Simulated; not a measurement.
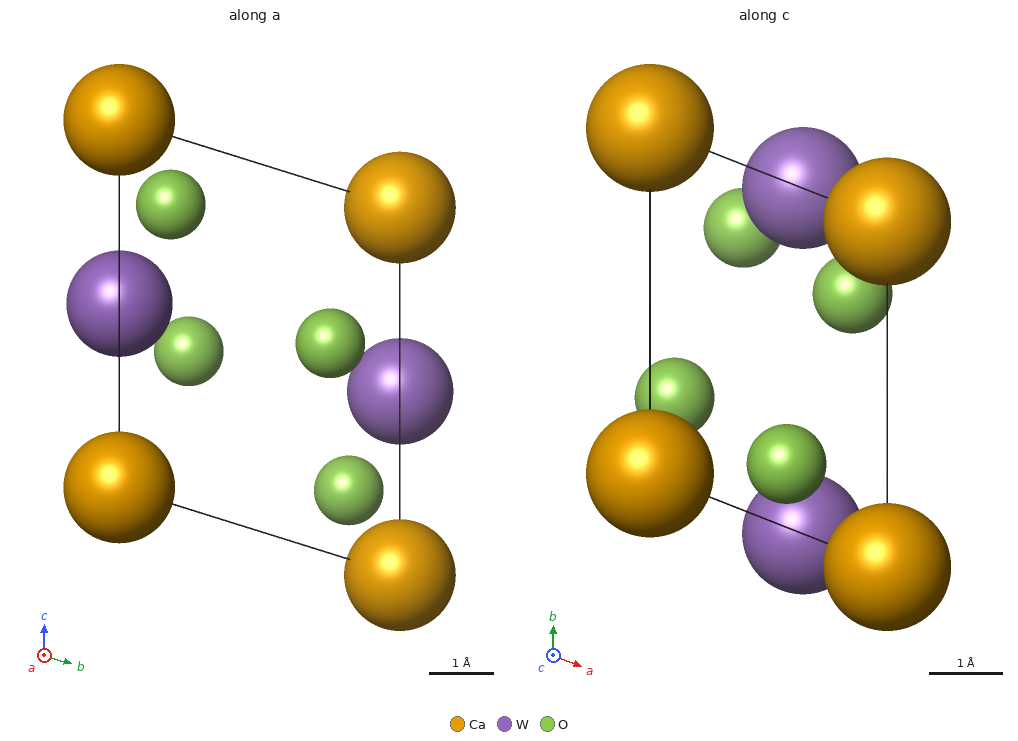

Crystal structure, spheres-only style, seen along the a axis and along the c axis. The lines enclose the unit cell; boundary atoms appear with their images.

CaWO₄, a = 3.50 Å, b = 4.94 Å, c = 5.78 Å, α = 106.20°, β = 90.04°, γ = 110.62°.

All computed values are from DFT, PBEsol, plane waves, PAW. Settings: a kinetic-energy cutoff of 420 eV, k-points about 0.39 Å⁻¹ apart, Fermi-Dirac smearing of 0.05 eV, no spin polarisation.

**Is it conducting or gapped at this level?**

An insulator at this level, with a gap of 3.74 eV, indirect, though the smallest direct gap is only 3 meV larger.

Provenance: a structure type filled with these elements by a generator (whether the compound takes this form wasn't checked). What is shown is the relaxed result from DFT, PBEsol, plane waves, PAW.

Timing: the PBEsol relaxation behind this (6 atoms in its input) took 5 min of wall time on 2 threads of Arm Neoverse V1, with a peak memory of 0.46 GiB. The host was shared with other jobs. The program was a development build.
